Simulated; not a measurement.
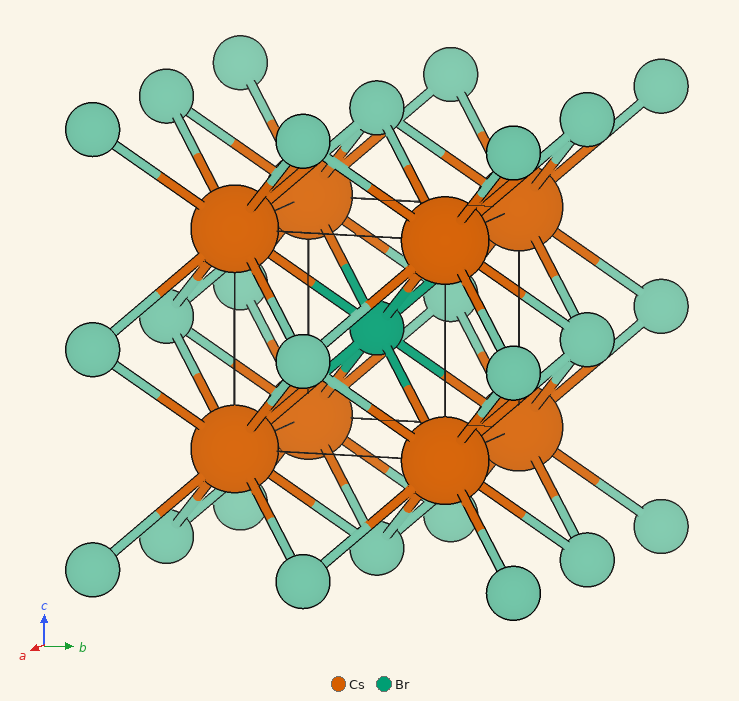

We look at a ball-and-stick model of the crystal slightly off an axis. Atoms at the boundary of the conventional unit cell (the box) are drawn once for each face, edge or corner they touch. Atoms just outside the outline that bond to atoms inside are added, in fainter colours. Cell: a = 4.28 Å, b = 4.28 Å, c = 4.28 Å, α = 90.00°, β = 90.00°, γ = 90.00°.

About the cell: it is a generated cell, made by putting these elements into a known structure type (the compound may or may not exist in this form), and it is unrelaxed. It was run through an electronic-structure code as a DFT input.

Question: In words:

Answer: The material is CsBr. The lattice is primitive cubic and the space group Pm-3m (No. 221). The prototype is caesium chloride (CsCl, B2) type. Content of the cell: 1 Cs, 1 Br (Z = 1). The neighbours of Cs are eight Br in a cubic arrangement at about 3.7 Å. Each Br atom is coordinated by eight Cs in a cubic arrangement at about 3.7 Å. The bonds build a three-dimensional framework.

The numbers come from DFT, PAW plane waves, PBE, using plane-wave cutoff 420 eV, k-point mesh 6×6×6, Fermi-Dirac smearing of 0.1 eV, no spin polarisation.

Question: Metal, semiconductor or insulator?

Answer: An insulator at this level, with a gap of 4.53 eV on the k-mesh.

Question: What net charge does each kind of atom have (Bader)?

Answer: Cs +0.81 e; Br -0.81 e.

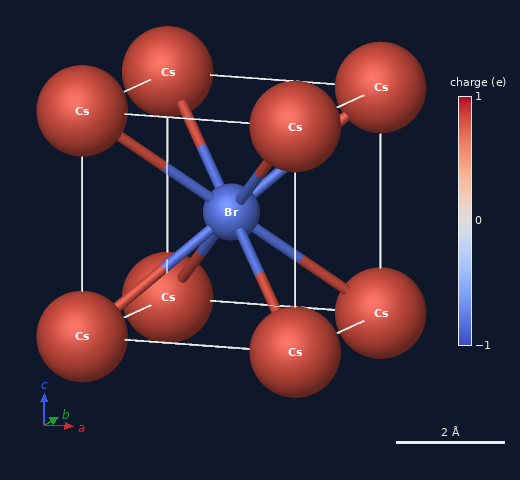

The atoms coloured by those charges. The run's cell of 2 atoms is drawn.

Question: Do the forces and the stress vanish for this geometry?

Answer: No. All forces vanish to within 0.01 eV/Å. The pressure is 1.1 GPa, so the cell would expand.

The run behind this (2 atoms in its input) took 9.5 s of wall time on one thread (processor not recorded). The program was a development build.
